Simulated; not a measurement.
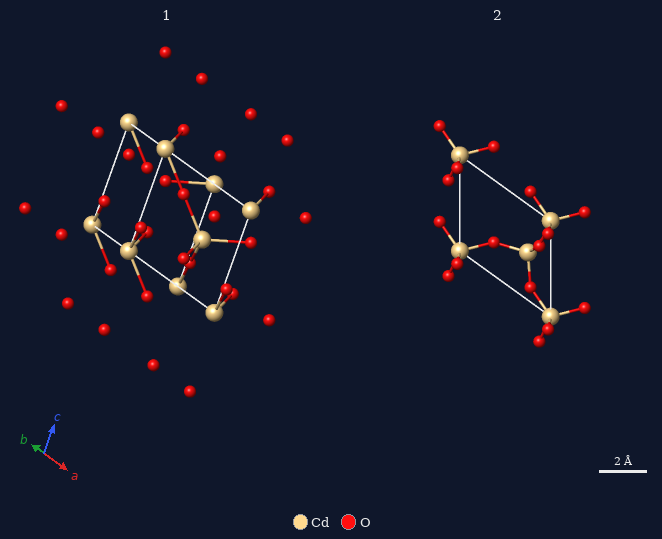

Two geometries of solid CdO₂ (built on the SiO2-122 type type), drawn at one scale. One is the start of a relaxation, the other its converged end. Style: ball-and-stick. Shown: the cell of the calculation, along the b axis.

Computed with DFT, PBEsol, plane waves, PAW. (plane-wave cutoff 420 eV; k-point mesh 6 × 6 × 6; occupations fermi dirac; smearing width 0.03 eV; no spin polarisation; cell and atoms relaxed; force threshold 0.01 eV/Å; at most 120 steps)

**Which one is relaxed?**

Structure 1 is the relaxed one. Over 30 accepted moves (38 points after the start) the energy falls by 5665 meV per atom. Largest force component: 15 eV/Å at the start, under 0.0001 eV/Å at the end. Pressure: 225.09 GPa at the start and 0.00 GPa at the end. The line search rejected the trial steps at points 12, 22 of the run, counted from 0. At 6 points the geometry stayed and the basis and grid were re-selected for the new cell (energy shift of 32.4 meV per atom at most each time). The largest moves relative to the cell, 2.57 Å, are those of O atoms. Cd stays in place. The volume changes by −2.6 %, with a = b = c 4.852 → 4.890 Å (+0.8 %), α 121.4° → 98.6°, β 121.4° → 98.6°, γ 87.6° → 134.5°. Among the contacts that change: Cd–O 1.545 → 3.596 Å, Cd–O 3.460 → 2.134 Å. New near contacts form: Cd–O (3.46 → 2.13 Å). Near contacts open: Cd–O (1.54 → 3.60 Å). The space group (tolerance 0.01 Å) goes from I-42d (No. 122) to I4_1/amd (No. 141).

Run time: the PBEsol relaxation behind this (6 atoms in its input) took 89 s (wall time) on 2 threads of AMD EPYC 7R13 (Zen 3), with a peak memory of 0.6 GiB. Command: `dft run input.yaml --threads 2 --pin off --max-ram 20275MiB --backend cpu --events-out ev --progress --plain --runs-dir out`. The host was shared, and the program was a development build.
